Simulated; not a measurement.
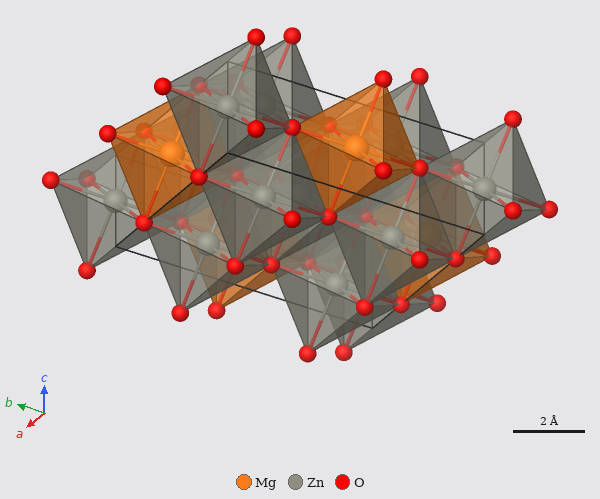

Figure 1. The structure (polyhedral view of the cell 2 times as large as that of the calculation, set on its symmetry axes, seen at an oblique angle; polyhedra are completed across the faces of the cell).

**Band-structure calculation, with input and output: MgZn₃O₄**

The run: band-structure calculation of MgZn₃O₄ (8 atoms in the cell). Method and program: DFT PBE, scalar-relativistic, plane waves, PAW, no spin polarisation.

The structure was made by a generator, so it may or may not be a known phase.

## Log
```
scf.n_extra_bands = 20 over 35 filled bands (N_el = 70.0): the run solves 55 bands
Engine: dft, x86_64-unknown-linux-gnu
Pseudopotentials: kind: paw
Pseudopotential: Mg, paw, valence charge 10, recommended cutoff 420 eV (normal), Mg.paw
Pseudopotential: Zn, paw, valence charge 12, recommended cutoff 420 eV (normal), Zn.paw
Pseudopotential: O, paw, valence charge 6, recommended cutoff 420 eV (normal), O.paw
Functional definition: PBE
  parameter kappa = 0.804
  parameter beta = 0.06672455060314922
  exchange = pbe_x(kappa = kappa, mu = beta*pi^2/3)
  correlation = pbe_c(beta = beta)
Crystal: 8 atoms, lattice volume = 80.189 Å³
Basis set: ecut = 420 eV, 1563 PW (Γ), exchange–correlation on 72×72×48 points (8 copies of the dense FFT grid, shifted against one another)
Bands: 55, of which v1, the nominal top of the filled ones, is band 35 counted from 1 (34 counted from 0)
Symmetry: 8 space group operations
Space group: Cmmm (ITA 65), of the structure as read, at distance tolerance 4.3e-5 Å
k-points: 78 of 360
Non-local potential: Mg, projectors of the file, l = 0: 3, l = 1: 2, l = 2: 1
Non-local potential: Zn, projectors of the file, l = 0: 2, l = 1: 2, l = 2: 3, l = 3: 1
Non-local potential: O, projectors of the file, l = 0: 2, l = 1: 2, l = 2: 1
PAW form: soft (Blöchl's): semilocal exchange-correlation on the pseudo side does not see the compensation charge
PAW one-centre angular grid: Mg, 110 points (default); XC on 64 Gauss nodes
PAW one-centre angular grid: Zn, 590 points (default); XC on 64 Gauss nodes
PAW one-centre angular grid: O, 110 points (default); XC on 64 Gauss nodes
Initial density: superposition of atomic densities (neutral atoms: chi_scale 0, normalization atom), corrected by the library's trained network
Initial wavefunctions: pseudopotential atomic-orbital guess
Functional: x = pbe(κ = 0.804, μ = 0.2195149727645171), c = pbe(β = 0.06672455060314922)
SCF iter   1: F=—  HF=-14153.784476 eV  |F-HF|=—  |Δ(HF+E_count)|=         —  Δρ=1.34e-3  dr2=6.54e-4  ethr=1.77e-3  ⟨swp⟩=5.8  Hψ=19451  notcnv=0  defer=404
preconditioner: auto → Resta (q_TF=auto, 2.667 Å⁻¹)  ε∞=4.4  [insulator: Δε(μ)=1.195 eV  Ē_g=17.735 eV  σ=0.020 eV  W_gap=1.00  n_scr=30 (ndim 8)  ℏωp=32.7 eV  f_vac=0.000  D(μ)=0.00/eV (n_scr^D=0)  ε∞_Penn≈4.4]
SCF iter   2: F=—  HF=-14153.784643 eV  |F-HF|=—  |Δ(HF+E_count)|=   1.67e-4  Δρ=4.78e-4  dr2=1.03e-4  ethr=9.35e-7  ⟨swp⟩=2.1  Hψ=7711  notcnv=0  defer=869
SCF iter   3: F=—  HF=-14153.784757 eV  |F-HF|=—  |Δ(HF+E_count)|=   1.15e-4  Δρ=3.49e-4  dr2=6.17e-5  ethr=1.48e-7  ⟨swp⟩=2.0  Hψ=5181  notcnv=0  defer=869
SCF iter   4: F=—  HF=-14153.784786 eV  |F-HF|=—  |Δ(HF+E_count)|=   2.88e-5  Δρ=5.42e-5  dr2=3.01e-6  ethr=8.81e-8  ⟨swp⟩=2.1  Hψ=5078  notcnv=0  defer=869
SCF iter   5: F=—  HF=-14153.784787 eV  |F-HF|=—  |Δ(HF+E_count)|=   5.83e-7  Δρ=2.26e-5  dr2=6.27e-7  ethr=4.30e-9  ⟨swp⟩=2.0  Hψ=5603  notcnv=0  defer=869
SCF iter   6: F=-14153.784786 eV  HF=-14153.784787 eV  |F-HF|=4.70e-8  |Δ(HF+E_count)|=   2.08e-7  Δρ=7.98e-6  dr2=5.87e-8  ethr=1.43e-10  ⟨swp⟩=13.2  Hψ=34096  notcnv=0
SCF 1 converged in 6 iterations: F = -14153.784786 eV  dr2 = 5.87e-8
  greatest PAW one-centre occupation: 1.000 electrons in one spin orbital (limit 2), on the Mg atom at site 0 (counted from 0), in its partial waves of l = 0
```

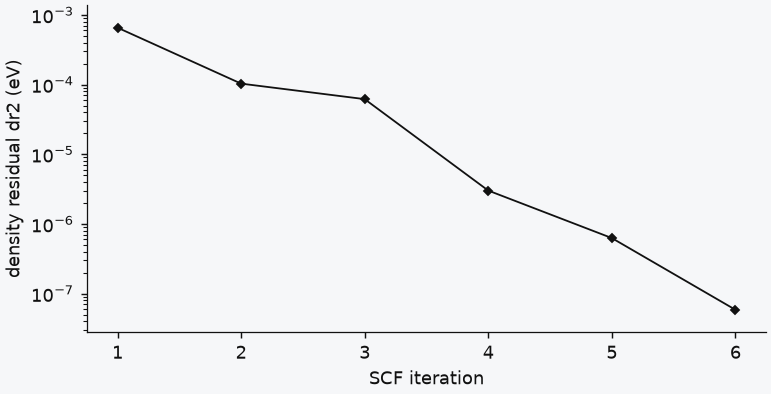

Figure 2. Convergence of the self-consistent field: density residual dr2 against the SCF iteration. The residual falls at every step.

```
NSCF: frozen V_eff on 158 k-points
NSCF: frozen V_eff on 200 k-points
SCF converged after 6 iterations
Free energy (F): -14153.784786 eV
Harris-Foulkes:  -14153.784787 eV  (|F-HF|=4.70e-8)
Internal energy: -14153.784786 eV  (E = F + TS)
E sigma→0 (E₀):  -14153.784786 eV
Fermi energy:    9.905145 eV
--- Per-component energies (eV) ---
  E_band       = -84.411320
  E_kinetic    = 1171.851678
  E_local      = -6848.621675  (includes V_loc(G=0)·N_el)
  E_nonlocal   = 2151.409480
  E_hartree    = 2701.865556
  E_xc         = -734.155760
  E_vxc        = -568.596531  (∫ρ·V_xc dr)
  E_paw        = -6427.541642  (= ΣΔE_a)
  E_vpaw       = -1394.203204  (= ΣTr[D̂ρ^β])
  E_aug_tail   = 0.008524  (compensation charges beyond the density's cutoff)
  E_ewald      = -6168.600947
  E_smearing   = -0.000000  (= −TS)
  E_closure    = -0.000000  (closes the sum)
  Σ components = -14153.784786   (vs F -14153.784786, Δ=0.00e0)
--- Forces (eV/Å), atoms counted from 1 ---
  atom   1  Mg    -0.00000000     0.00000000     0.00000000
  atom   2  Zn    -0.00000000     0.00000000     0.00000000
  atom   3  Zn    -0.00000000     0.00000000     0.00000000
  atom   4  Zn     0.00000000     0.00000000     0.00000000
  atom   5  O     -0.00253573     0.00000000     0.00000000
  atom   6  O      0.00000000    -0.00294897     0.00000000
  atom   7  O      0.00000000     0.00294897     0.00000000
  atom   8  O      0.00253573     0.00000000     0.00000000
  max |Σ_I F_I| component: 4.34e-19 eV/Å
--- Stress (GPa, compression-positive) ---
        0.028067       0.000000       0.000000
        0.000000      -0.038918       0.000000
        0.000000       0.000000      -0.018541
  P = ⅓ Tr σ = -0.0098 GPa (-0.098 kbar)
--- Band table (eV; the first three rows and the last of 78) ---
  k-point 0: bands = ["-64.1264", "-30.8899", "-30.8884", "-30.8681", "-8.9443", "-7.7237", "-7.6376", "-7.5404", "2.3270", "2.5598", "3.5767", "3.6032", "3.9999", "4.0304", "4.0914", "4.1870", "4.5157", "4.5526", "4.6142", "4.6907", "4.8090", "4.8470", "4.8791", "4.9446", "5.4038", "5.6541", "6.7261", "6.7536", "8.0927", "8.0964", "8.1084", "8.5711", "8.5962", "9.2375", "9.3092", "10.5011", "14.2539", "14.8316", "15.0549", "18.1997", "19.5962", "19.8817", "19.9626", "21.9292", "22.2637", "22.6238", "22.7331", "24.9076", "25.0604", "25.8046", "25.9501", "26.1403", "27.3839", "27.8229", "28.8459"]
  k-point 1: bands = ["-64.1262", "-30.8894", "-30.8881", "-30.8713", "-8.8753", "-7.7049", "-7.6167", "-7.5270", "2.4487", "2.6573", "3.6039", "3.6331", "3.9723", "4.0448", "4.0502", "4.1685", "4.5079", "4.5495", "4.5603", "4.5812", "4.7681", "4.8438", "4.8731", "4.9950", "5.4039", "5.6424", "6.5543", "6.9280", "7.5827", "8.0458", "8.0600", "8.4830", "8.4962", "8.8340", "9.1972", "11.1283", "14.5471", "15.2859", "15.4410", "17.9875", "19.5345", "19.8217", "19.9342", "21.3334", "22.0577", "22.3924", "22.8435", "24.4791", "24.7440", "24.7841", "26.0032", "26.0522", "28.0900", "28.5134", "28.5710"]
  k-point 2: bands = ["-64.1257", "-30.8880", "-30.8874", "-30.8796", "-8.6800", "-7.6551", "-7.5614", "-7.5018", "2.7917", "2.9303", "3.6815", "3.7146", "3.8990", "3.9118", "3.9907", "4.1550", "4.2432", "4.4746", "4.4775", "4.5839", "4.6748", "4.7609", "4.8338", "5.2991", "5.4089", "5.5963", "6.2622", "6.7960", "7.0957", "7.8068", "7.8399", "8.0336", "8.2603", "8.5881", "8.8513", "12.3033", "15.2338", "16.3312", "16.4053", "17.4004", "19.0757", "19.6886", "19.8451", "20.4216", "21.1383", "22.5332", "22.6185", "23.3791", "24.0285", "24.3040", "25.8972", "26.4971", "26.5189", "28.9537", "29.5545"]
  k-point 77: bands = ["-64.1244", "-30.9013", "-30.8856", "-30.8843", "-7.7294", "-7.6447", "-7.5879", "-7.5019", "2.3156", "2.5673", "3.5704", "3.6055", "4.0694", "4.0840", "4.0869", "4.1132", "4.2165", "4.2592", "4.8069", "4.8422", "4.8463", "4.8793", "4.9079", "4.9425", "5.1110", "5.3805", "5.7341", "6.6681", "6.7572", "6.7629", "6.8188", "8.5852", "8.6989", "9.2375", "9.3076", "13.3993", "14.8519", "14.8602", "15.0241", "18.1783", "19.6662", "19.6719", "19.8908", "20.0113", "20.1257", "21.9844", "22.3062", "22.4222", "22.8946", "24.4848", "25.1180", "25.2407", "25.6845", "27.5386", "28.6728"]
--- Löwdin populations: 8 sites ---
  site symbol       q [e]
     0     Mg      8.4738
     1     Zn     10.6064
     2     Zn     10.6123
     3     Zn     10.6064
     4      O      7.2781
     5      O      7.2530
     6      O      7.2530
     7      O      7.2781
  spilling = 0.009127 (of n_electrons = 70.000000)
--- Bader charges: 8 sites ---
  site symbol  charge [e]  shift [e]
     0     Mg      1.7264     0.0036
     1     Zn      1.2493     0.0048
     2     Zn      1.2559     0.0040
     3     Zn      1.2493     0.0048
     4      O     -1.4063     0.0041
     5      O     -1.3342     0.0045
     6      O     -1.3341     0.0045
     7      O     -1.4063     0.0041
  estimated error of the sums over rays = 3.6e-4 e
```

## File bader_charges.tsv
```
# site	symbol	x_ang	y_ang	z_ang	partial_charge_e	electrons	volume_ang3	relative_density_drop	shared_charge_e	partial_wave_shift_e
# quadrature_error_electrons = 3.6e-4
0	Mg	3.0461	0.0000	1.5270	1.72636	10.27364	4.76	-	1.72636	0.00362
1	Zn	1.5230	2.1550	0.0000	1.24928	28.75072	9.03	-	1.24928	0.00476
2	Zn	0.0000	0.0000	1.5270	1.25590	28.74410	9.14	-	1.25590	0.00405
3	Zn	1.5230	-2.1550	0.0000	1.24927	28.75073	9.03	-	1.24927	0.00476
4	O	4.5388	0.0000	0.0000	-1.40625	9.40625	12.40	-	-1.40625	0.00414
5	O	3.0461	-2.1377	1.5270	-1.33416	9.33416	11.72	-	-1.33416	0.00445
6	O	3.0461	2.1377	1.5270	-1.33414	9.33414	11.72	-	-1.33414	0.00445
7	O	1.5533	0.0000	0.0000	-1.40626	9.40626	12.40	-	-1.40626	0.00414
```

## File populations.tsv
```
# site	symbol	l	j	q
# orbitals = lowdin
# n_electrons = 70.000000
# spilling = 0.009127
0	Mg	0_2S	-	1.997808
0	Mg	0_3S	-	0.476082
0	Mg	1_2P	-	5.999867
1	Zn	0_4S	-	0.620125
1	Zn	2_3D	-	9.986290
2	Zn	0_4S	-	0.620874
2	Zn	2_3D	-	9.991407
3	Zn	0_4S	-	0.620125
3	Zn	2_3D	-	9.986290
4	O	0_2S	-	1.883087
4	O	1_2P	-	5.395002
5	O	0_2S	-	1.890086
5	O	1_2P	-	5.362960
6	O	0_2S	-	1.890086
6	O	1_2P	-	5.362960
7	O	0_2S	-	1.883087
7	O	1_2P	-	5.395002
```

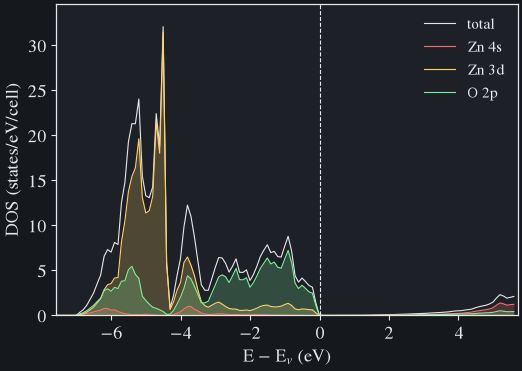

Figure 3. Density of states (projected on Löwdin-orthogonalised atomic shells), with energies from the valence-band top. There is a gap of 1.19 eV on the k-point mesh.

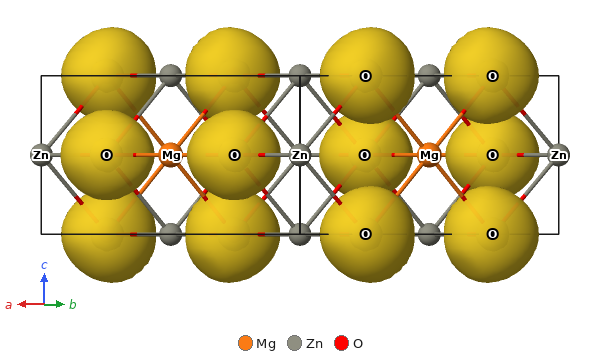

Figure 4. Isosurface of the ELF at 0.65 (yellow), seen along [110]. Only the valence region is drawn (cores and ρ < 0.01 e/Å³ removed). Sticks mark near contacts. The outline is the cell set on symmetry axes. Profiles from the grid: Mg–O (2.14 Å): the ELF is about 0.30 at the midpoint (a closed-shell, largely ionic contact). Zn–O (2.16 Å): the ELF is about 0.15 at the midpoint. The plotted fields are those of the smooth pseudo-waves, so they aren't physical inside the PAW spheres.

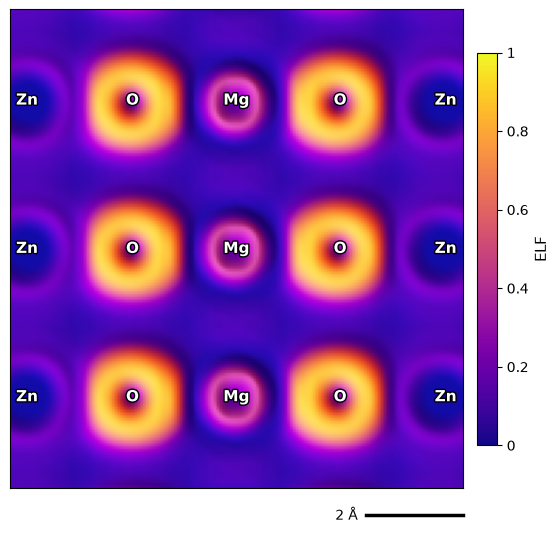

Figure 5. ELF on the (100) plane of the conventional cell. The section cuts through Mg, Zn and O sites. Mg–O (2.14 Å): the ELF is about 0.30 at the midpoint (a closed-shell, largely ionic contact). Zn–O (2.17 Å): the ELF is about 0.15 at the midpoint.

This output came from the following input.

## The input
```yaml
crystal:
  lattice:
    - [3.0460878681, -4.3099421062, 0.0]
    - [3.0460878681, 4.3099421062, 0.0]
    - [0.0, 0.0, 3.0540273234]
  atoms:
    - { symbol: Mg, position: [0.5, 0.5, 0.5] }
    - { symbol: Zn, position: [0.0, 0.5, 0.0] }
    - { symbol: Zn, position: [0.0, 0.0, 0.5] }
    - { symbol: Zn, position: [0.5, 0.0, 0.0] }
    - { symbol: O, position: [0.7450283858, 0.7450283858, 0.0] }
    - { symbol: O, position: [0.7479953677, 0.2520046323, 0.5] }
    - { symbol: O, position: [0.2520046323, 0.7479953677, 0.5] }
    - { symbol: O, position: [0.2549716142, 0.2549716142, 0.0] }
basis:
  ecutwfc: 420
kpoints:
  mp_grid: { grid: [6, 6, 10] }
  band_path:
    path:
      - [[0.0, 0.0, 0.0], [-0.5, 0.5, 0.0], [-0.37487687, 0.62512313, 0.0]]
      - [[0.37487687, 0.37487687, 0.0], [0.0, 0.0, 0.0], [0.0, 0.0, 0.5], [0.37487687, 0.37487687, 0.5]]
      - [[-0.37487687, 0.62512313, 0.5], [-0.5, 0.5, 0.5], [-0.5, 0.5, 0.0]]
      - [[0.0, 0.0, 0.0], [0.0, 0.5, 0.0], [0.0, 0.5, 0.5], [0.0, 0.0, 0.5], [-0.5, 0.5, 0.5]]
    npoints: 14
hamiltonian:
  xc: pbe
scf:
  occupations: { method: gaussian, width: 0.02 }
  n_extra_bands: 20
output:
  forces: true
  stress: true
  eigenvalues: true
  populations: true
  dos: { projected: true, de: 0.02, nscf_kmesh: { grid: [9, 9, 15] } }
  bader: true
  write_density: true
  write_potential: true
  elf: true
  volumetric_format: npy
```

Launch command:
```bash
dft run input.yaml --threads 1 --pin off --max-ram 2560MiB --backend cpu --events-out ev --progress --plain --runs-dir out
```

## Key numbers

```json
{"quantity": "outcome", "value": "converged"}
{"quantity": "space group (tolerance 0.01 Å)", "value": "Cmmm (65)"}
{"quantity": "electrons treated", "value": "70"}
{"quantity": "free energy", "value": "−14153.7848 eV"}
{"quantity": "Fermi energy", "value": "9.905 eV"}
{"quantity": "gap on the k-point mesh", "value": "1.19 eV"}
{"quantity": "gap on the band path", "value": "1.19 eV"}
{"quantity": "pressure", "value": "−0.01 GPa"}
{"quantity": "largest force (length of the vector)", "value": "0.003 eV/Å"}
{"quantity": "hardware", "value": "1 thread of Intel Xeon (Granite Rapids), 32 GiB of memory available, shared host"}
{"quantity": "wall time", "value": "69 s"}
{"quantity": "peak memory", "value": "0.78 GiB"}
```
